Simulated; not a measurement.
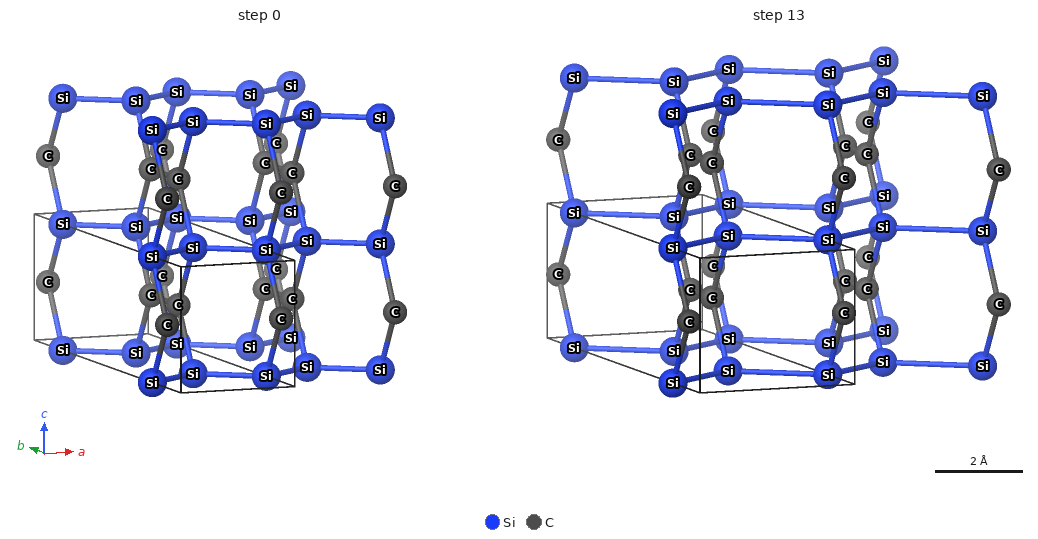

The structure of solid SiC (a generated structure, set up in Cmmm) (coarse preliminary run) before (left) and after (right) a relaxation, at one scale.

Style: ball-and-stick. Shown: the conventional cell (2 times the calculation's cell), repeated 2 × 1 × 2 with one cell outlined, slightly off an axis. Lengths and directions refer to the drawn axes.

Method: DFT PBE, scalar-relativistic, plane waves, PAW. (plane-wave cutoff 420 eV; k-point mesh 6 × 6 × 6; occupations gaussian; smearing width 0.1 eV; no spin polarisation; cell and atoms relaxed; force threshold 0.04 eV/Å; at most 70 steps)

Question: Summarise the run.

Answer: The largest moves relative to the cell, 0.22 Å, are those of C atoms. Largest moves by element: C 0.22 Å, Si 0.17 Å. The drawn cell changes as follows: a 2.841 → 3.860 Å (+35.8 %), b 9.314 → 9.686 Å (+4.0 %), c 2.955 → 3.161 Å (+7.0 %); the volume changes by +51.1 %. Near-neighbour distances that change, for instance: Si–Si 2.841 → 3.860 Å, Si–Si 1.752 → 2.392 Å, C–C 1.752 → 1.374 Å, C–Si 1.752 → 1.885 Å. The space group stays Cmmm (No. 65). Over 11 accepted moves (13 points after the start) the energy falls by 2646 meV per atom. The largest force component goes from 21 to 0.022 eV/Å. The pressure goes from 109.59 to −0.06 GPa. At 2 points the geometry stayed and the basis and grid were re-selected for the new cell (energy shift of 55.4 meV per atom at most each time).

The PBE cell relaxation behind this (4 atoms in its input) took 1.8 min of wall time on one thread of Intel Xeon at 2.5 GHz (Skylake/Cascade Lake), with a peak memory of 0.37 GiB. The command was `dft run input.yaml --threads 1 --pin off --max-ram 2560MiB --backend cpu --events-out ev --progress --plain --runs-dir out`. The host was shared, and the program was a development build.
